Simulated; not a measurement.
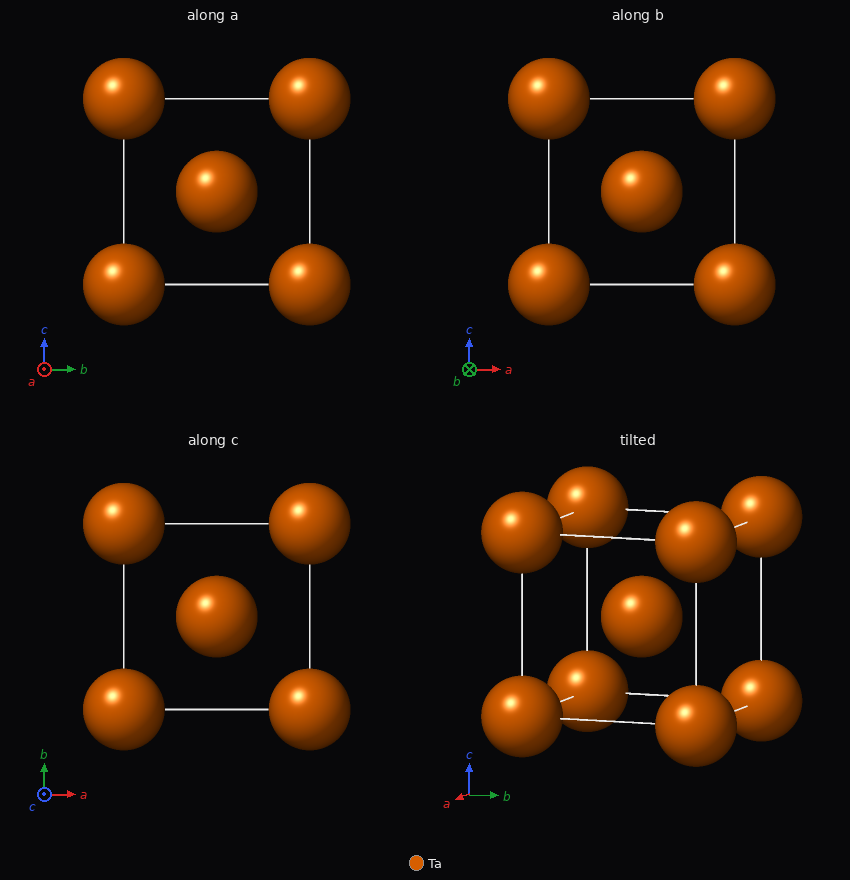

Shown here is a spheres-only view of the crystal, taken along the a axis, along the b axis, along the c axis and slightly off an axis. The conventional unit cell is outlined; an atom on or near a face, edge or corner is repeated at each equivalent position.

Lattice parameters: a = 3.319 Å, b = 3.319 Å, c = 3.319 Å, α = 90.00°, β = 90.00°, γ = 90.00°.

**Write down what is shown as a table of Wyckoff sites.**

Space group Im-3m (No. 229).
| atom | site | x | y | z |
| --- | --- | --- | --- | --- |
| Ta | 2a | 0.0000 | 0.0000 | 0.0000 |

The structure was taken from a structure as deposited in the Crystallography Open Database. Earlier steps of the study may have refined or changed the cell and positions. A calculation with the program used it as input.

Cost: the r2SCAN single point behind this took 32 s of wall time on one thread of Arm Neoverse V2, with a peak memory of 0.43 GiB. The host was shared with other jobs. The program was a development build.
